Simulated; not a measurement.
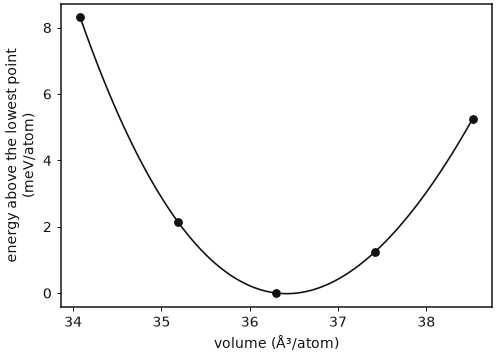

The figure shows the energy above the lowest point against volume.

How it was computed, with a development build: equation of state of a cubic crystal from periodic Kohn-Sham density functional theory without spin, third-order Birch-Murnaghan fit to the free energies; pressure corrected for the finite basis. Level: HSE06.

Q: For which of these solids was it computed?
A. LiF, Fm-3m (No. 225)
B. TiFe, Pm-3m (No. 221)
C. CsCl, Pm-3m (No. 221)

A: C, CsCl: energy above the lowest point from 0.00 meV/atom to 8.31 meV/atom, V0 36.42 Å³/atom, B0 15.5 GPa. The others give: LiF, energy above the lowest point from 0.0 meV/atom to 11.8 meV/atom, V0 8.064 Å³/atom, B0 72.3 GPa; TiFe, energy above the lowest point from 0.0 meV/atom to 36.6 meV/atom, V0 12.61 Å³/atom, B0 210 GPa.

For LiF, limits of the calculation: modest k-mesh, values are not fully converged in k.

For TiFe, limits of the calculation: coarse k-mesh, values are not converged in k; pseudopotentials made with PBE, not this functional; run without spin, though Fe often carries a moment.
